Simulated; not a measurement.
System: ThPb₃, space group Pm-3m (No. 221) (cell built by us, not taken from a database).

Input of the run:
```
crystal:
  lattice:
    - [4.8942210618, 0.0, 0.0]
    - [0.0, 4.8942210618, 0.0]
    - [0.0, 0.0, 4.8942210618]
  atoms:
    - { symbol: Th, position: [0.0, 0.0, 0.0] }
    - { symbol: Pb, position: [0.0, 0.5, 0.5] }
    - { symbol: Pb, position: [0.5, 0.5, 0.0] }
    - { symbol: Pb, position: [0.5, 0.0, 0.5] }
basis:
  ecutwfc: 500
  ecutrho_ratio: 4
kpoints:
  mp_grid: { grid: [8, 8, 8] }
hamiltonian:
  xc: r2scan
scf:
  occupations: { method: gaussian, width: 0.15 }
output: {}
phonons:
  method: fd
  supercell: [2, 2, 2]
  qpath:
    path:
      - [[0.0, 0.0, 0.0], [0.0, 0.5, 0.0], [0.5, 0.5, 0.0], [0.0, 0.0, 0.0], [0.5, 0.5, 0.5], [0.0, 0.5, 0.0]]
      - [[0.5, 0.5, 0.5], [0.5, 0.5, 0.0]]
    npoints: 6
  temperatures: { t_min: 0, t_max: 1000, t_step: 100 }
```

Command:
```bash
dft run input.yaml --threads 4 --pin off --max-ram 8192MiB --backend cpu --events-out ev --progress --plain --runs-dir out
```

How it was computed, with an electronic-structure code: plane-wave density functional theory, PAW datasets, Gaussian smearing 0.15 eV: harmonic lattice thermodynamics at fixed volume from displacements in the supercell given; kB is Boltzmann's constant. Level: r2SCAN, no spin polarisation.

- PAW set: soft_2
- wave cutoff: 500 eV
- symmetry use: detected
- k mesh of unit cell: 8×8×8
- supercell: (2, 2, 2)

Predict the phonon free energy and phonon entropy against temperature. The temperature takes the values 100, 200, 300, 400, 500, 600, 700, 800, 900, 1000 K.

The phonon free energy falls from −4 meV/atom at temperature 100 K to −641 meV/atom at 1000 K. The phonon entropy rises from 3.652 kB/atom at temperature 100 K to 10.436 kB/atom at 1000 K. The zero point phonon energy is 11.9 meV/atom.

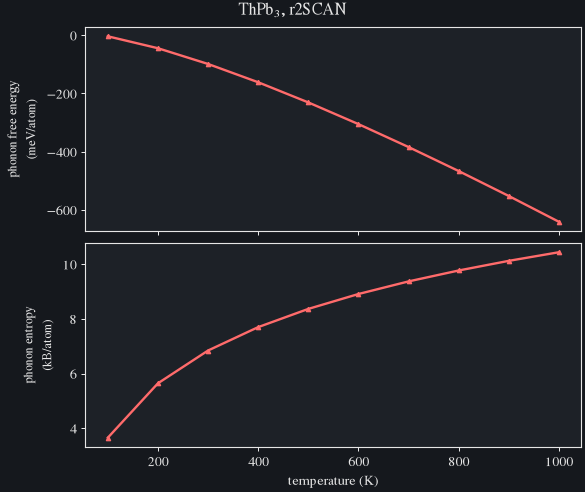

Limits of the calculation: a metal or a gap under 0.1 eV, low and unstable modes depend on mesh and smearing.

The r2SCAN phonon run behind this needed 13 min (wall time) on 4 threads of Arm Neoverse V2, with a peak memory of 7.2 GiB. The host was shared, so the time is rough. The program was a development build.
